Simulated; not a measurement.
System: ZnSnN2, space group R-3m, 4 atoms in the primitive cell, relaxed with r2SCAN; unstrained, a = 3.167 Å, c = 15.449 Å (hexagonal axes). All lengths are scaled by the strain listed, and the atoms are relaxed again with r2SCAN. Points keep the names and reduced coordinates of the unstrained primitive cell. PBE, built-in PAW set, no spin polarisation, no spin-orbit coupling, 10×10×10 k mesh, 420 eV cutoff, Fermi-Dirac smearing of 0.02 eV.

At 0 % the direct gaps are 0.85 eV (F), 0.92 eV (Γ), 3.77 eV (Z) and 4.46 eV (L).

Question: How does each gap move from −2 % to +2 %?

Answer: F falls by 0.38 eV, Γ falls by 0.89 eV, Z falls by 0.87 eV and L falls by 0.86 eV. Straight lines through the points have slopes of −93 at F, −223 at Γ, −216 at Z and −216 at L (meV for each 1 % of strain).

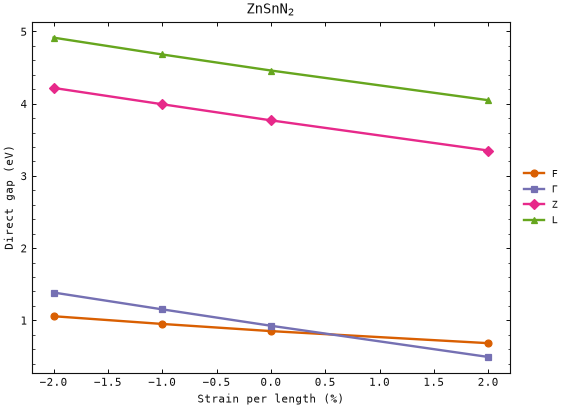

Direct gap at each named k point. The names follow the standardised cell of this lattice; in reduced coordinates of the cell that was run, F is (0.5, 0, 0.5), Z is (0.5, 0.5, 0.5) and L is (0.5, 0, 0).

```
strain  F (eV)  Γ (eV)  Z (eV)  L (eV)
  −2 %    1.06    1.38    4.22    4.91
  −1 %    0.95    1.15    3.99    4.68
   0 %    0.85    0.92    3.77    4.46
  +2 %    0.68    0.49    3.35    4.05
```

The smallest gap over all k points computed is 1.03, 0.91, 0.74 and 0.28 eV in turn; it lies up to 0.22 eV under the lowest value plotted. LDA, GGA and most meta-GGA functionals understate gaps. The cell was built by a generator and needn't be a form met in nature.

Cost: 4 timed runs behind this (PBE single point; inputs of 4 atoms) took 1.2 to 12 s of wall time each, on 2 to 4 threads of Intel Xeon 6975P-C (Granite Rapids), where recorded. Launch command of the longest: `dft run input.yaml --threads 2 --pin off --max-ram 2211MiB --backend cpu --events-out ev --progress --plain --runs-dir out`. Some hosts were shared with other jobs. The program was a development build.
